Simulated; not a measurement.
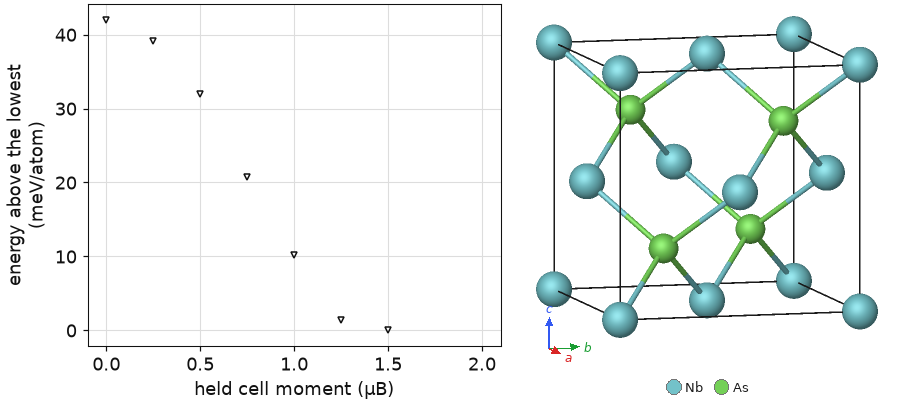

The picture above shows the energy above the lowest against held cell moment for NbAs, space group F-43m (No. 216) (cell built by us, not taken from a database). The conventional cell is drawn beside the plot.

Cell as given: a = 4.138 Å, b = 4.138 Å, c = 4.138 Å, α = 60.00°, β = 60.00°, γ = 60.00°; 2 atoms.

How it was computed, with an electronic-structure code: fixed-spin-moment curve at fixed atoms: the total collinear moment of the cell is held, energies count from the lowest point of the curve; plane-wave DFT of a periodic cell. Level: r2SCAN, collinear spin.

- cell charge: 0 e
- exact exchange fraction: 0
- potentials: PAW default
- wave cutoff: 500 eV
- k mesh: 12x12x12
- k shift: none
- occupation rule: Gaussian
- occupation width: 0.1 eV

The points at held cell moment 1.75 μB and 2.00 μB are left out of the plot. What values does the calculation give there?

```
held cell moment (μB)  energy above the lowest (meV/atom)
                 1.75                                 3.2
                 2.00                                11.7
```

Caveats: one run started without moments; not tested for a lower state.

Run times: 9 timed runs behind this (r2SCAN single point; inputs of 2 atoms) took 13 to 51 s of wall time each (median 46 s), on one thread of Arm Neoverse V2. Launch command: `dft run input.yaml --threads 1 --pin off --max-ram 2560MiB --backend cpu --events-out ev --progress --plain --runs-dir out`. The hosts were shared with other jobs. The program was a development build.
